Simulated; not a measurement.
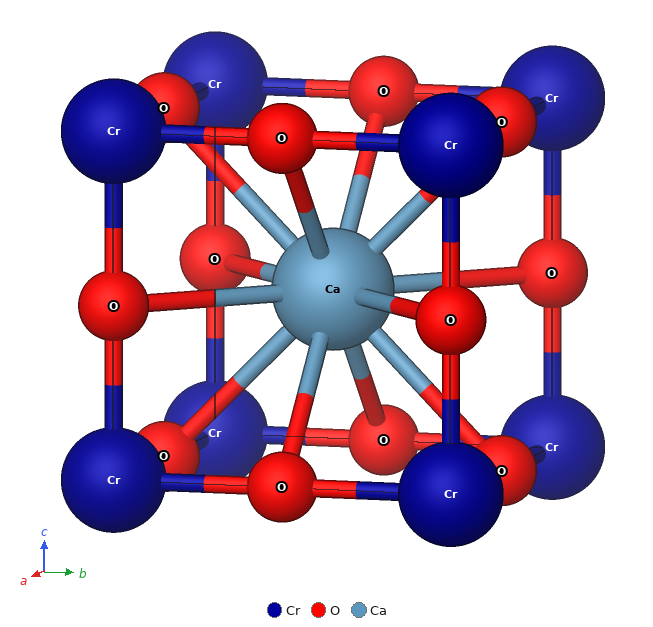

Drawn in the ball-and-stick manner and seen slightly off an axis. Lines trace the edges of the conventional unit cell. Cell: a = 3.87 Å, b = 3.87 Å, c = 3.87 Å, α = 90.00°, β = 90.00°, γ = 90.00°.

The geometry is that of a generated cell, made by putting these elements into a known structure type (the compound may or may not exist in this form), without relaxation. A calculation with the program used it as input.

### Write a short crystallographic description.

It has the composition CaCrO3. It belongs to space group Pm-3m (No. 221) and has a primitive cubic lattice. Among the common structure types it is cubic perovskite. Counting shared atoms by their share gives 1 Ca, 1 Cr, 3 O, or 5 atoms. Each Cr has six O in an octahedral arrangement at about 1.9 Å. About every O there are four Ca and two Cr in a distorted octahedral arrangement (about 2.7 Å to Ca, 1.9 Å to Cr). The neighbours of Ca are twelve O in a cuboctahedral arrangement at about 2.7 Å. The bonds build a three-dimensional framework.

Theory: DFT, PAW plane waves, PBE. Numerical settings: a 420 eV plane-wave basis, k-points about 0.28 Å⁻¹ apart, Fermi-Dirac smearing of 0.1 eV, collinear spins.

### Which atoms carry magnetic moments in this run, and how do they order?

The state reached is antiferromagnetic. Sizes: Cr 1.5 μB; net moment 0.0 μB in the run's cell of 10 atoms.

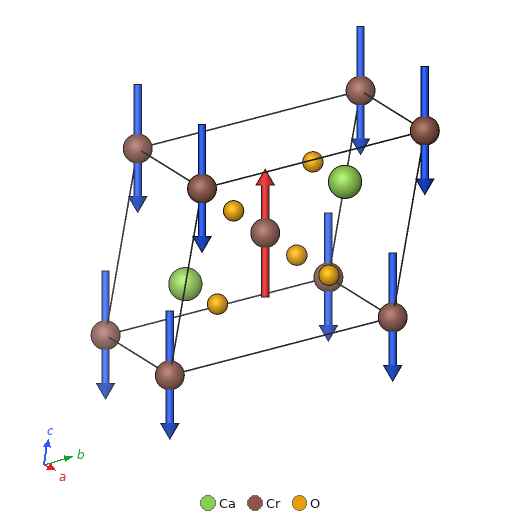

Site moments above 0.25 μB as arrows, small induced ones on non-metal atoms left out (red along the largest or up, blue against, purple across). The run's cell of 10 atoms is drawn, so axes and origin can differ from the first picture.

### What is the electronic character?

No gap: in this calculation bands cross the Fermi level.

### What does a Bader analysis give?

Ca +1.62 e; Cr +1.94 e; O -1.18 e.

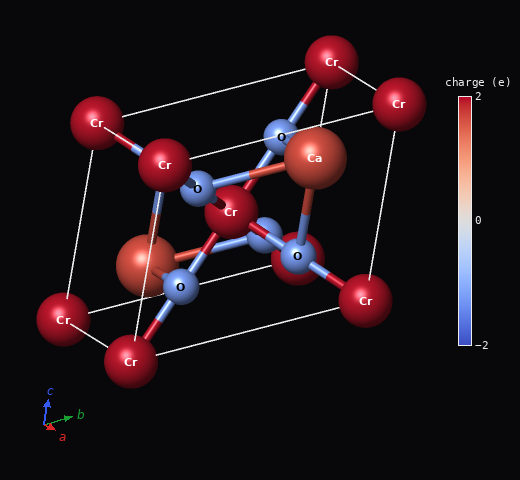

The atoms coloured by those charges. The run's cell of 10 atoms is drawn, so axes and origin can differ from the first picture.

### Does this geometry sit at a stationary point of the energy?

No. All forces vanish to within 0.01 eV/Å. The pressure is -12.4 GPa, so the cell would contract.

Cost: the run behind this (10 atoms in its input) took 62 s on 2 threads (processor not recorded). The program was a development build.
